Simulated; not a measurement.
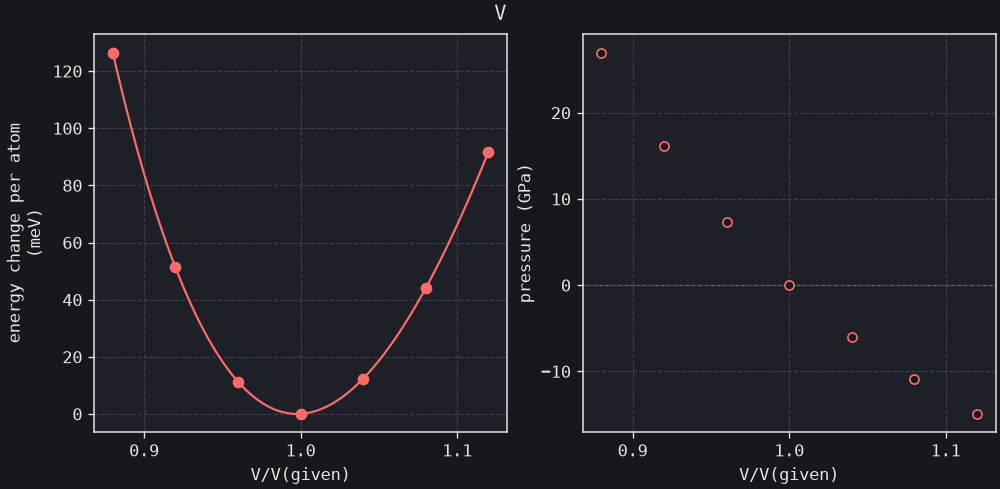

The picture above shows the energy change per atom and pressure against V/V(given) for V, space group Fm-3m (No. 225).

Cell as given: a = 2.722 Å, b = 2.722 Å, c = 2.722 Å, α = 60.00°, β = 60.00°, γ = 60.00°; 1 atom.

How it was computed, with an electronic-structure code: plane-wave DFT, scalar-relativistic PAW made under PBE with cores redone for the functional, no dispersion; the given relaxed cell is scaled uniformly, energy at zero smearing counts from the unscaled cell, pressure at the given Fermi-Dirac smearing is positive in compression. Level: RPBE, no spin polarisation.

- wave cutoff: 420 eV
- smearing width: 0.1 eV
- k mesh: 23×23×23

V(given) is 14.26 Å³/atom.

Question: What equilibrium volume and bulk modulus follow from the curve?

Answer: A third-order Birch–Murnaghan fit gives V0 = 14.23 Å³/atom, B0 = 167 GPa and B′ = 3.9.

Question: How does the pressure vary with V/V(given)?

Answer: It falls from 26.98 GPa at V/V(given) 0.88 to −14.94 GPa at 1.12, and changes sign near 1.00.

The computed values:

```tsv
V/V(given)	energy change per atom (meV)	pressure (GPa)
0.88	126	26.98
0.92	51	16.16
0.96	11	7.27
1.00	0	-0.03
1.04	12	-6.03
1.08	44	-10.93
1.12	92	-14.94
```

Time and hardware: 7 timed runs behind this (RPBE equation of state) needed 1.9 to 2.6 s of wall time each (median 2 s), on 2 threads (processor not recorded). The program was a development build.
